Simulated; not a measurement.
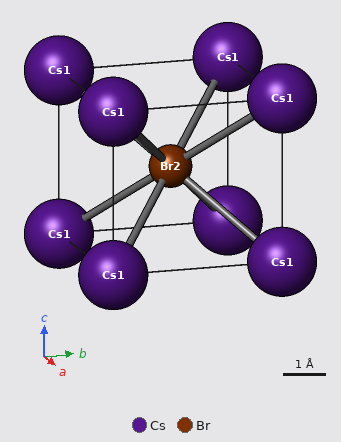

The input geometry of the first run (ball-and-stick view of the cell of the calculation, seen slightly off an axis; atoms are numbered from 1 in the order of the input). Near neighbours in the crystal (not all of them lie inside the picture): Cs has 8 Br at 3.68 Å; Br has 8 Cs at 3.68 Å.

# CsBr: a changed input and its effect

System: CsBr (2 atoms in the cell).
Method of the first run: DFT, r2SCAN, plane waves, PAW, no spin polarisation.

The structure was built on a prototype by a generator. The geometry comes from this level: r2SCAN (a point of a series of strains). Text and figures count atoms from 1; the logs count them from 0 in places.

Input file, the first run:
```yaml
crystal:
  lattice:
    - [4.3193780977, 0.0, 0.0]
    - [0.0, 4.3193780977, 0.0]
    - [0.0, 0.0, 4.105136944]
  atoms:
    - { symbol: Cs, position: [0.0, 0.0, 0.0] }
    - { symbol: Br, position: [0.5, 0.5, 0.5] }
kpoints:
  mp_grid: { grid: [6, 6, 6] }
  band_path:
    path: [[0.0, 0.0, 0.0], [0.0, 0.5, 0.0], [0.5, 0.5, 0.0], [0.5, 0.5, 0.5]]
    npoints: 1
hamiltonian:
  xc: r2scan
scf:
  occupations: { method: fixed }
  n_extra_bands: 4
output:
  forces: true
  stress: true
  eigenvalues: true
```

Command:
```bash
dft run input.yaml --threads 4 --pin off --max-ram 3686MiB --backend cpu --events-out ev --progress --plain --runs-dir out
```

Hardware: 4 threads of an x86-64 CPU, shared host.

Output, shortened to warnings, some set-up lines, iterations and results (the first run):
```
Basis set: ecut = 500 eV, 1927 PW (Γ), exchange–correlation on 128×128×120 points (64 copies of the dense FFT grid, shifted against one another)
Symmetry: 16 space group operations
k-points: 40 of 216
Initial density: superposition of atomic densities (neutral atoms: chi_scale 0, normalization atom), corrected by the library's trained network
[...]
SCF iter   1: F=—  HF=-8482.800657 eV  |F-HF|=—  |Δ(HF+E_count)|=         —  Δρ=2.74e-3  dr2=9.44e-3  dr2_τ=2.63e-3  ethr=1.77e-3  ⟨swp⟩=6.2  Hψ=2812  notcnv=0  defer=74
SCF iter   2: F=—  HF=-8482.814763 eV  |F-HF|=—  |Δ(HF+E_count)|=   1.41e-2  Δρ=9.92e-4  dr2=4.68e-4  dr2_τ=1.35e-4  ethr=5.90e-5  ⟨swp⟩=2.9  Hψ=1235  notcnv=0  defer=80
SCF iter   3: F=—  HF=-8482.814820 eV  |F-HF|=—  |Δ(HF+E_count)|=   5.73e-5  Δρ=3.56e-4  dr2=5.34e-5  dr2_τ=9.29e-6  ethr=2.93e-6  ⟨swp⟩=2.0  Hψ=840  notcnv=0  defer=80
SCF iter   4: F=—  HF=-8482.814857 eV  |F-HF|=—  |Δ(HF+E_count)|=   3.63e-5  Δρ=8.24e-5  dr2=3.03e-6  dr2_τ=5.08e-7  ethr=3.34e-7  ⟨swp⟩=2.2  Hψ=796  notcnv=0  defer=74
SCF iter   5: F=-8482.814859 eV  HF=-8482.814859 eV  |F-HF|=3.18e-8  |Δ(HF+E_count)|=   2.59e-6  Δρ=4.24e-6  dr2=1.09e-8  dr2_τ=1.75e-9  ethr=1.89e-8  ⟨swp⟩=2.9  Hψ=797  …
SCF iter   6: F=-8482.814859 eV  HF=-8482.814859 eV  |F-HF|=4.97e-10  |Δ(HF+E_count)|=   3.62e-8  Δρ=7.26e-7  dr2=2.43e-10  dr2_τ=1.00e-10  ethr=6.79e-11  ⟨swp⟩=6.9  Hψ=3094  …
SCF 1 converged in 6 iterations: F = -8482.814859 eV  dr2 = 2.43e-10
NSCF: frozen V_eff on 4 k-points
SCF converged after 6 iterations
Free energy (F): -8482.814859 eV
Harris-Foulkes:  -8482.814859 eV  (|F-HF|=4.97e-10)
Internal energy: -8482.814859 eV  (E = F + TS)
E sigma→0 (E₀):  -8482.814859 eV
Fermi energy:    3.131898 eV
--- Per-component energies (eV) ---
  E_band       = -61.661386
  E_kinetic    = 278.118245
  E_local      = -403.290897  (includes V_loc(G=0)·N_el)
  E_nonlocal   = 99.143301
  E_hartree    = 118.398956
  E_xc         = -415.085552
  E_vxc        = -254.523789  (∫ρ·V_xc dr)
  E_paw        = -7363.411562  (= ΣΔE_a)
  E_vpaw       = -30.327851  (= ΣTr[D̂ρ^β])
  E_aug_tail   = -0.000000  (compensation charges beyond the density's cutoff)
  E_vtau       = 12.421487  (kinetic-family band-sum trace: ∫τ·v_τ [+ j·A + Jᵃ·Aᵃ] dr)
  E_ewald      = -796.579035
  E_core_change = -0.108314  (= ΣΔE_core)
  E_smearing   = -0.000000  (= −TS)
  E_closure    = 0.000000  (closes the sum)
  Σ components = -8482.814859   (vs F -8482.814859, Δ=0.00e0)
--- Forces (eV/Å), atoms counted from 1 ---
  atom   1  Cs     0.00000000     0.00000000     0.00000000
  atom   2  Br     0.00000000     0.00000000     0.00000000
  max |Σ_I F_I| component: 1.42e-29 eV/Å
--- Stress (GPa, compression-positive) ---
        0.539847       0.000000       0.000000
        0.000000       0.539847       0.000000
        0.000000       0.000000       1.773276
  P = ⅓ Tr σ = 0.9510 GPa (9.510 kbar)
```

For the second run the input was changed thus:
```diff
-  xc: r2scan
+  xc: pbe
-  occupations: { method: fixed }
+  occupations: { method: fermi_dirac, width: 0.02 }
```

Predict how the results change.

The total energies belong to different methods, so their difference says nothing on which is more stable or more accurate. The gap on the mesh goes from 5.14 to 4.45 eV. The pressure goes from 0.95 to 1.56 GPa. The functional changes from r2SCAN to PBE. The number of SCF iterations is the same. The default cutoff goes from 500 to 420 eV with the change. The plane waves at Γ go from 1927 to 1485.

Output, shortened to warnings, some set-up lines, iterations and results (the second run):
```
Basis set: ecut = 420 eV, 1485 PW (Γ), exchange–correlation on 60×60×60 points (8 copies of the dense FFT grid, shifted against one another)
Symmetry: 16 space group operations
k-points: 40 of 216
Initial density: superposition of atomic densities (neutral atoms: chi_scale 0, normalization atom), corrected by the library's trained network
[...]
SCF iter   1: F=—  HF=-8457.437156 eV  |F-HF|=—  |Δ(HF+E_count)|=         —  Δρ=3.47e-4  dr2=9.96e-5  ethr=1.77e-3  ⟨swp⟩=8.3  Hψ=3488  notcnv=0
SCF iter   2: F=—  HF=-8457.437554 eV  |F-HF|=—  |Δ(HF+E_count)|=   3.97e-4  Δρ=1.71e-4  dr2=1.98e-5  ethr=6.23e-7  ⟨swp⟩=3.1  Hψ=1463  notcnv=0
SCF iter   3: F=—  HF=-8457.437656 eV  |F-HF|=—  |Δ(HF+E_count)|=   1.02e-4  Δρ=3.67e-5  dr2=9.30e-7  ethr=1.24e-7  ⟨swp⟩=2.0  Hψ=811  notcnv=0
SCF iter   4: F=—  HF=-8457.437659 eV  |F-HF|=—  |Δ(HF+E_count)|=   2.71e-6  Δρ=1.32e-5  dr2=2.82e-7  ethr=5.81e-9  ⟨swp⟩=2.0  Hψ=800  notcnv=0
SCF iter   5: F=-8457.437659 eV  HF=-8457.437659 eV  |F-HF|=7.39e-9  |Δ(HF+E_count)|=   4.40e-8  Δρ=2.67e-6  dr2=2.93e-9  ethr=1.76e-9  ⟨swp⟩=2.0  Hψ=760  notcnv=0
SCF iter   6: F=-8457.437659 eV  HF=-8457.437659 eV  |F-HF|=1.02e-10  |Δ(HF+E_count)|=   8.06e-9  Δρ=2.30e-7  dr2=2.32e-11  ethr=1.83e-11  ⟨swp⟩=2.2  Hψ=1638  notcnv=0
SCF 1 converged in 6 iterations: F = -8457.437659 eV  dr2 = 2.32e-11
NSCF: frozen V_eff on 4 k-points
SCF converged after 6 iterations
Free energy (F): -8457.437659 eV
Harris-Foulkes:  -8457.437659 eV  (|F-HF|=1.02e-10)
Internal energy: -8457.437659 eV  (E = F + TS)
E sigma→0 (E₀):  -8457.437659 eV
Fermi energy:    5.720774 eV
--- Per-component energies (eV) ---
  E_band       = -53.068368
  E_kinetic    = 277.396488
  E_local      = -403.502179  (includes V_loc(G=0)·N_el)
  E_nonlocal   = 100.399456
  E_hartree    = 118.422938
  E_xc         = -440.270922
  E_vxc        = -231.930941  (∫ρ·V_xc dr)
  E_paw        = -7313.304403  (= ΣΔE_a)
  E_vpaw       = -32.277106  (= ΣTr[D̂ρ^β])
  E_aug_tail   = -0.000002  (compensation charges beyond the density's cutoff)
  E_ewald      = -796.579035
  E_smearing   = -0.000000  (= −TS)
  E_closure    = 0.000000  (closes the sum)
  Σ components = -8457.437659   (vs F -8457.437659, Δ=0.00e0)
--- Forces (eV/Å), atoms counted from 1 ---
  atom   1  Cs    -0.00000000    -0.00000000     0.00000000
  atom   2  Br     0.00000000     0.00000000     0.00000000
  max |Σ_I F_I| component: 1.03e-29 eV/Å
--- Stress (GPa, compression-positive) ---
        1.151933       0.000000       0.000000
        0.000000       1.151933       0.000000
        0.000000       0.000000       2.375120
  P = ⅓ Tr σ = 1.5597 GPa (15.597 kbar)
```

The two runs side by side:

| quantity | the first run | the second run |
| --- | --- | --- |
| outcome | converged | converged |
| free energy per atom (eV) | −4241.4074 | −4228.7188 |
| gap on the mesh (eV) | 5.14 | 4.45 |
| pressure (GPa) | 0.95 | 1.56 |
| largest force (eV/Å) | 0.000 | 0.000 |
| SCF iterations | 6 | 6 |
| irreducible k-points | 40 | 40 |
| plane waves at Γ | 1927 | 1485 |
| wall time (shared host) | 3.8 s | 2 s |
